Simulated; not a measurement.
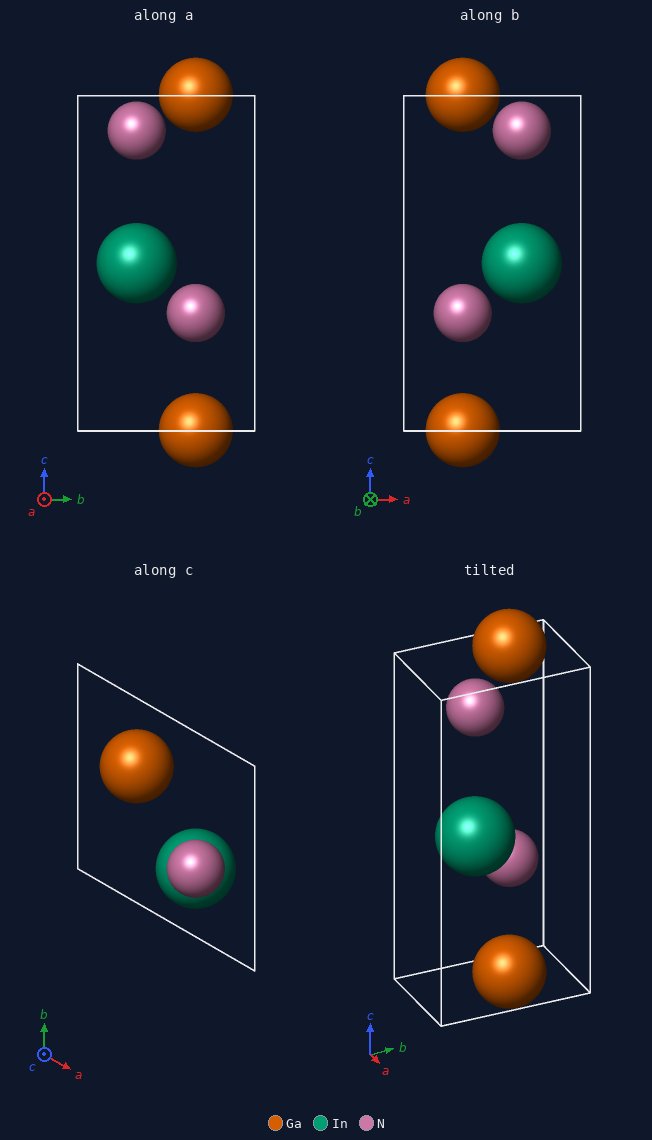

The image is a spheres-only drawing of a crystal, viewed along the a axis, along the b axis, along the c axis and slightly off an axis. Lines trace the edges of the conventional unit cell.

Lattice parameters: a = 3.3594 Å, b = 3.3594 Å, c = 5.5048 Å, α = 90.000°, β = 90.000°, γ = 120.000°.

Convert the drawing into a CIF with its space group and independent sites, with free fractional coordinates to two decimals.

Answer.
```cif
data_structure
_symmetry_space_group_name_H-M 'P 3 m 1'
_symmetry_Int_Tables_number 156
_cell_length_a 3.3594
_cell_length_b 3.3594
_cell_length_c 5.5048
_cell_angle_alpha 90.000
_cell_angle_beta 90.000
_cell_angle_gamma 120.000
_cell_volume 53.80
loop_
_atom_site_label
_atom_site_type_symbol
_atom_site_symmetry_multiplicity
_atom_site_Wyckoff_symbol
_atom_site_fract_x
_atom_site_fract_y
_atom_site_fract_z
_atom_site_occupancy
Ga1 Ga 1 b 0.3333 0.6667 0.00 1
In1 In 1 c 0.6667 0.3333 0.50 1
N1 N 1 b 0.3333 0.6667 0.35 1
N2 N 1 c 0.6667 0.3333 0.90 1
```

Provenance: a structure type filled with these elements by a generator (whether the compound takes this form wasn't checked). Relaxation method: DFT, r2SCAN, plane waves, PAW.

Time and hardware: the r2SCAN relaxation behind this (4 atoms in its input) took 63 s of wall time on 2 threads of Intel Xeon Platinum 8375C (Ice Lake), with a peak memory of 0.6 GiB. Command: `dft run input.yaml --threads 2 --pin off --max-ram 2211MiB --backend cpu --events-out ev --progress --plain --runs-dir out`. The host was shared, so the time is rough. The program was a development build.
